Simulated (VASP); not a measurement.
The VASP input:

INCAR:
```
SYSTEM = ZrSeS
ALGO     = Normal         ! electronic algorithm
BPARAM   = 11.95        
CPARAM   = 0.0093       
EDIFF    = 1E-6           ! SCF threshold, eV
ENCUT    = 520            ! plane-wave cutoff, eV
ISIF     = 2              ! what is computed and relaxed
ISMEAR   = 0              ! smearing method
IVDW_NL  = 2            
LASPH    = .TRUE.         ! aspherical terms in the spheres
LCHARG   = .FALSE.        ! write CHGCAR
LMAXMIX  = 4              ! l up to which the mixer works
LMIXTAU  = .TRUE.       
LREAL    = .FALSE.        ! projectors in reciprocal space
LUSE_VDW = .TRUE.       
LWAVE    = .FALSE.        ! write WAVECAR
METAGGA  = R2SCAN         ! meta-GGA
NELM     = 100            ! most SCF steps
PREC     = Accurate       ! precision mode
SIGMA    = 0.02           ! smearing width, eV
```

KPOINTS:
```
k-points
0
G
  8 8 4
  0 0 0
```

POSCAR:
```
ZrSeS                                   
1.0
    3.7338565253     -0.0000000001     -0.0000000000
   -1.8669282578      3.2336146078      0.0000000000
   -0.0000000000      0.0000000000      6.0369325015
  Zr              Se              S             
     1     1     1
Direct
     0.0000000000000000    0.0000000000000000    0.0128161122963926
     0.6666666699999979    0.3333333300000021    0.7445109798909539
     0.3333333300000021    0.6666666699999979    0.2426729078126534
```

KPOINTS_OPT:
```
path GMKGALHA,LM,KH
20
line-mode
reciprocal
 0.0000000000  0.0000000000  0.0000000000  G
 0.5000000000  0.0000000000  0.0000000000  M

 0.5000000000  0.0000000000  0.0000000000  M
 0.3333333333  0.3333333333  0.0000000000  K

 0.3333333333  0.3333333333  0.0000000000  K
 0.0000000000  0.0000000000  0.0000000000  G

 0.0000000000  0.0000000000  0.0000000000  G
 0.0000000000  0.0000000000  0.5000000000  A

 0.0000000000  0.0000000000  0.5000000000  A
 0.5000000000  0.0000000000  0.5000000000  L

 0.5000000000  0.0000000000  0.5000000000  L
 0.3333333333  0.3333333333  0.5000000000  H

 0.3333333333  0.3333333333  0.5000000000  H
 0.0000000000  0.0000000000  0.5000000000  A

 0.5000000000  0.0000000000  0.5000000000  L
 0.5000000000  0.0000000000  0.0000000000  M

 0.3333333333  0.3333333333  0.0000000000  K
 0.3333333333  0.3333333333  0.5000000000  H
```

System: ZrSeS, space group P3m1 (No. 156), 3 atoms in the cell.

VASP 6.6.1; r2SCAN+rVV10, VASP PAW PBE potentials, release 64 (Zr_sv, Se, S), no spin polarisation, no spin-orbit coupling, 8×8×4 k mesh, 520 eV cutoff.

What does the calculation give for the electronic structure?

There is a gap; over the k points computed it is 0.91 eV (indirect; the smallest direct gap on the k mesh is 1.56 eV). Within the window shown, the tallest peak of the filled states lies 2.9 eV under the valence-band top, at about 4.2 states per eV and cell.

The PAW data sets were made with another functional. Spin-orbit coupling is left out, which matters for Se. LDA, GGA and most meta-GGA functionals understate gaps. The cell was built from a prototype, and whether it is the stable form of this composition wasn't checked.

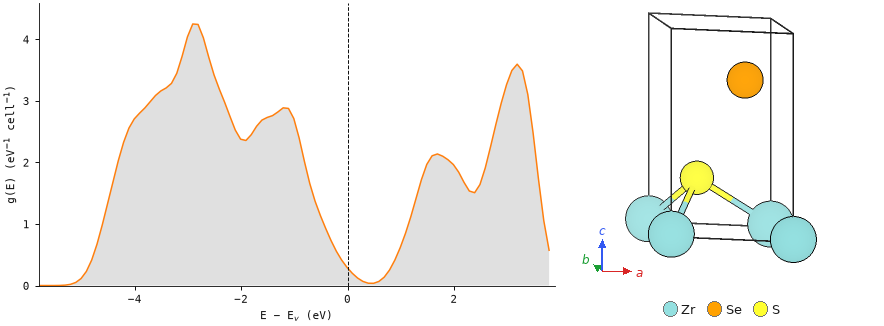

Density of states, beside the structure. Energies are counted from the top of the valence band. The DOS curve is built from the levels of the k mesh with Gaussians 0.55 eV wide, which also blur the band edges; ripples of that width can come from the mesh.

Timing: the VASP run behind this (3 atoms in its input) took 6.2 min (wall time) on one MPI rank of Intel Xeon Platinum 8488C (Sapphire Rapids). Command: `mpirun -np 1 vasp_std > vasp.out`. The host was shared, so the time is rough.
